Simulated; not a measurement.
**CdTe: density, localisation and related maps**

```xyz
2
Lattice="3.7611 0.0000 0.0000 0.0000 3.7611 0.0000 0.0000 0.0000 3.7611" Properties=species:S:1:pos:R:3 pbc="T T T"
Cd    0.0000    0.0000    0.0000
Te    1.8805    1.8805    1.8805
```

Space group Pm-3m; started from the CsCl prototype, which need not be the ambient phase.

Computed with an electronic-structure code, DFT, HSE06, plane waves, PAW.

Core electrons are frozen (PAW), and the valence fields are smoothed inside the atomic spheres.

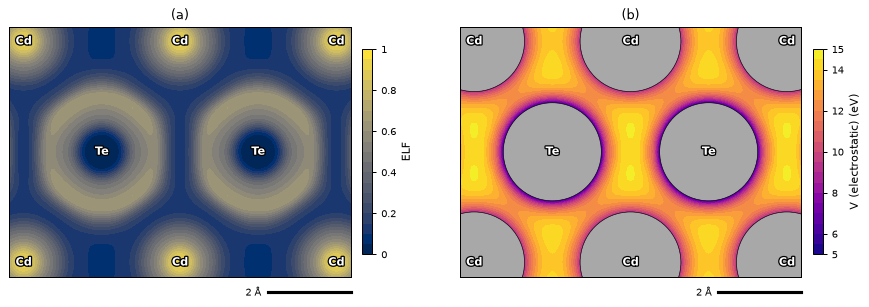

Figure 1. (a) ELF; (b) electrostatic potential (local pseudopotential plus Hartree) felt by an electron on the (011̄) plane of the conventional cell. Grey discs cover the atomic cores in the potential map.

> What does the map show?

The plane passes through Cd and Te nuclei.
Cd–Te (3.26 Å): the ELF peaks at about 0.65 in the valence shell of Te, 1.3 Å from its nucleus, and drops to about 0.15 between the two atoms.
The features right at Cd lie inside the PAW spheres, where the map follows smoothed inner orbitals and isn't to be read closely.
Outside the cores the potential energy rises away from the atoms and is highest about 1.9 Å from the nearest atoms; its zero is arbitrary.

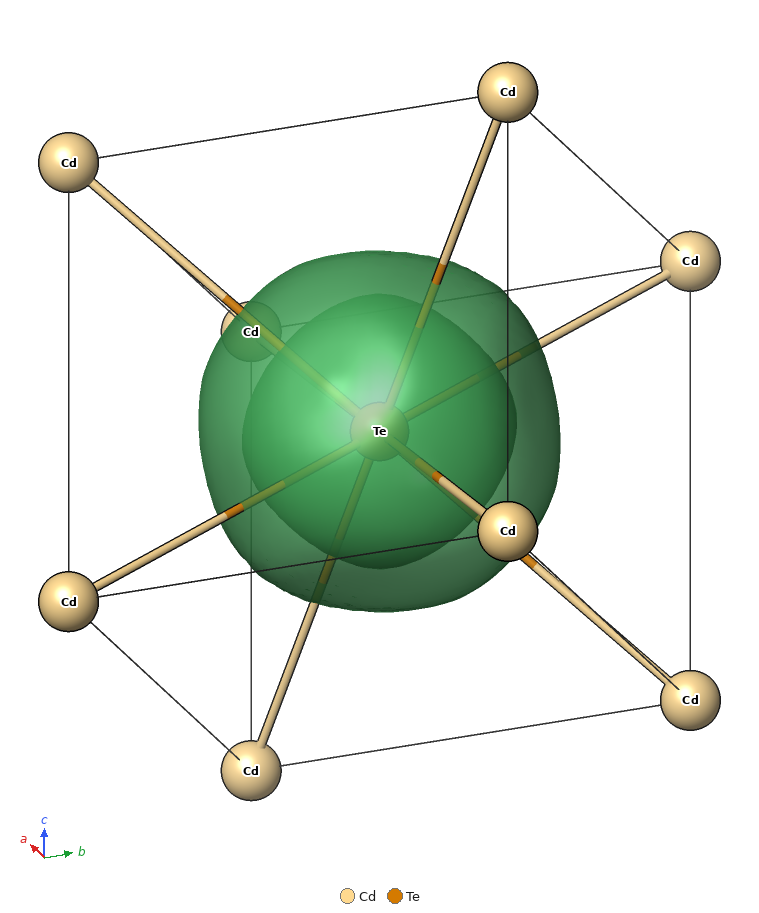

Figure 2. Isosurface of the ELF at 0.55 (green), seen at an oblique angle. Only the valence region is drawn (cores and ρ < 0.01 e/Å³ removed). Sticks mark near contacts.

> What do the ELF domains correspond to?

The ELF exceeds this value in one region wrapped around Te (its valence shell), counted in one cell of 2 atoms. Regions shared between cells count once.

Cost: the HSE06 single point behind this (2 atoms in its input) took 52 s on 2 threads of Intel Xeon Platinum 8259CL (Skylake/Cascade Lake), with a peak memory of 2 GiB. The command was `dft run input.yaml --threads 2 --pin off --max-ram 2211MiB --backend cpu --events-out ev --progress --plain --runs-dir out`. The host was shared with other jobs. The program was a development build.
